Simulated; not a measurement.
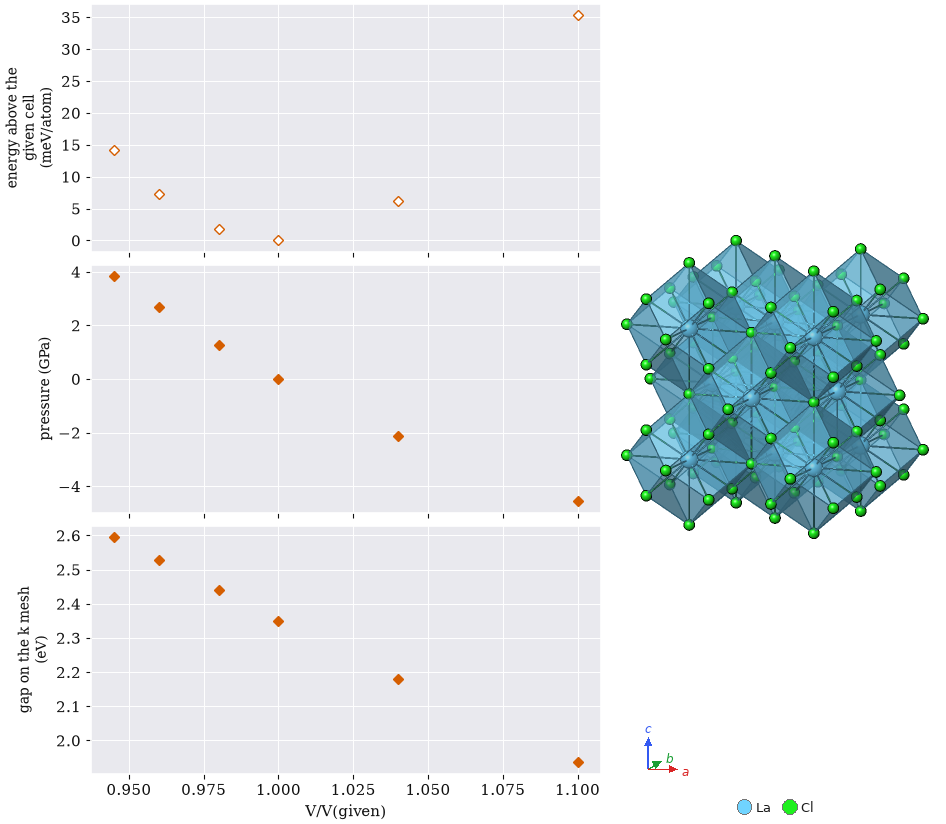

The picture above shows the energy above the given cell, pressure and gap on the k mesh against V/V(given) for LaCl₃, space group Fm-3m (No. 225) (cell built by us, not taken from a database). The conventional cell is drawn beside the plot.

Structure:
```
CELL_PARAMETERS angstrom
0.00000 3.56697 3.56697
3.56697 0.00000 3.56697
3.56697 3.56697 0.00000
ATOMIC_POSITIONS crystal
La 0.00000 0.00000 0.00000
Cl 0.50000 0.50000 0.50000
Cl 0.25000 0.25000 0.25000
Cl 0.75000 0.75000 0.75000
```

Computed with an electronic-structure code: plane-wave density functional theory, PAW datasets, Gaussian smearing 0.05 eV: equation of state, the given cell scaled in volume with shape and atoms relaxed at each volume (as far as symmetry leaves them free); third-order Birch-Murnaghan fit. Level: PBE, no spin polarisation.

- PAW set: soft_2
- wave cutoff: 420 eV
- k mesh: 10×10×10

V(given) is 22.69 Å³/atom.

The points at V/V(given) 1.020 and 1.070 are left out of the plot. What values does the calculation give there?

| V/V(given) | energy above the given cell (meV/atom) | pressure (GPa) | gap on the k mesh (eV) |
| --- | --- | --- | --- |
| 1.020 | 1.62 | −1.125 | 2.265 |
| 1.070 | 18.21 | −3.453 | 2.056 |

Caveats: the elastic constants find this structure unstable.

Run times: 8 of the runs behind this (PBE single point; inputs of 4 atoms) took 2.2 to 18 s of wall time each (median 2.3 s), on 2 threads of Arm Neoverse V2. Launch command: `dft run input.yaml --threads 2 --pin off --max-ram 2662MiB --backend cpu --events-out ev --progress --plain --runs-dir out`. The hosts were shared, so the times are rough. The program was a development build.
